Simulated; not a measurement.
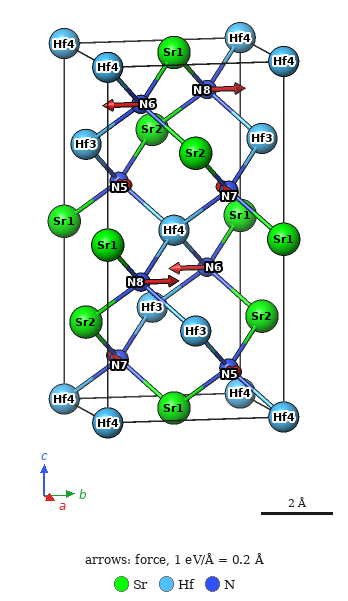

Starting geometry of crystalline SrHfN2 (built on the GaCuS2-122 type type) with the computed forces as red arrows. Style: ball-and-stick. Shown: the conventional cell (2 times the calculation's cell), slightly off an axis. Lengths and directions refer to the drawn axes.

The calculation used an electronic-structure code, DFT, PBEsol, plane waves, PAW. (plane-wave cutoff 420 eV; k-point mesh 6 × 6 × 6; occupations fermi dirac; smearing width 0.03 eV; no spin polarisation; cell and atoms relaxed; force threshold 0.01 eV/Å; at most 120 steps)

Is this structure relaxed? If not, where do the atoms go?

Answer. It isn't relaxed: the largest force vector, on N atoms, is 5.67 eV/Å. The atoms end up moving mostly along the starting forces (cosine between the two patterns 1.00). The energy falls by 4.749 eV per cell of the calculation in 9 accepted moves (12 points after the start). The largest force component goes from 5.7 to 0.0001 eV/Å. Pressure: 5.83 GPa at the start and 0.00 GPa at the end. The SCF was repeated 3 times at an unchanged geometry on a basis and grid sized afresh for the cell, which shifted the energy by 91.6 meV per cell of the calculation at most. The largest moves relative to the cell, 0.41 Å, are those of N5, N6, N7 and N8. N6 goes along −b. Hf and Sr stay in place. Cell: a = b 5.121 → 5.731 Å (+11.9 %), c 10.138 → 8.389 Å (−17.2 %). Volume +3.6 %. Near-neighbour distances that change, for instance: Sr1–N5 2.211 → 2.558 Å, Hf3–N5 2.209 → 2.049 Å, Sr1–Hf3 3.603 → 3.551 Å, Sr1–Sr2 3.603 → 3.551 Å. Bond angles that change, for instance: N5–Sr1–N7 110.0° → 131.6°, Sr1–N7–Sr2 109.2° → 87.9°, Sr1–N7–Hf4 110.0° → 122.8°. The space group stays I-42d (No. 122).

Cost: the PBEsol relaxation behind this (8 atoms in its input) took 1.8 min on 2 threads of AMD EPYC 7R13 (Zen 3), with a peak memory of 0.74 GiB. Launch command: `dft run input.yaml --threads 2 --pin off --max-ram 20275MiB --backend cpu --events-out ev --progress --plain --runs-dir out`. The host was shared, so the time is rough. The program was a development build.
